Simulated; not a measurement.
System: NiAs-type KBr, space group P6_3/mmc (No. 194), 4 atoms in the cell, relaxed with r2SCAN; a = 4.559 Å, c = 8.020 Å (hexagonal axes). Starting point: PBE, built-in PAW set, no spin polarisation, no spin-orbit coupling, 6×6×2 k mesh, 420 eV cutoff, fixed occupations. Many-body step: G0W0 with empty bands 234, screening cutoff 80 eV and frequency treatment contour deformation.

In PBE the smallest gap over these k points is 4.35 eV, with direct gaps of 4.35 eV at Γ, 5.70 eV at A and 6.34 eV at M.

> What does G0W0 give?

Over the k points that were corrected, the smallest gap goes from 4.35 eV in PBE (direct at Γ) to 6.67 eV in G0W0 (direct at Γ), a change of +2.32 eV (+53 %). Counted from the valence top, the lowest empty level moves by +2.32 eV at Γ, +2.42 eV at A and +2.68 eV at M; over the 14 points that were corrected the shifts run from +2.32 to +2.73 eV: a spread of 0.41 eV on a mean of 2.55 eV, so one scissor shift describes this level only roughly. The top filled level also moves against the valence top, by −0.09 eV at K. The quasiparticle weight (renormalisation factor) lies between 0.80 and 0.86 for the top filled and first empty levels.

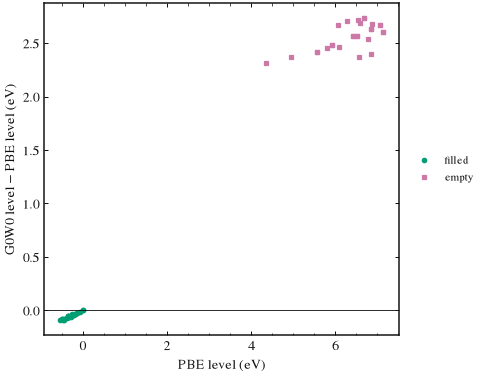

Change of each level from PBE to G0W0 against its PBE energy, both sets counted from their own valence top.

| k point | PBE direct gap (eV) | G0W0 direct gap (eV) |
| --- | --- | --- |
| Γ | 4.35 | 6.67 |
| A | 5.70 | 8.14 |
| M | 6.34 | 9.08 |

Spin-orbit coupling is left out, which matters for Br. The usual form of KBr is rocksalt. Bands, cutoffs and mesh are finite, so these values aren't at the basis limit.

Cost: the run behind this (4 atoms in its input) took 2.5 min of wall time on 2 threads of Arm Neoverse V1, with a peak memory of 0.68 GiB. Launch command: `dft run input.yaml --threads 2 --pin off --max-ram 3686MiB --backend cpu --events-out ev --progress --plain --runs-dir out`. The host was shared with other jobs. The program was a development build.
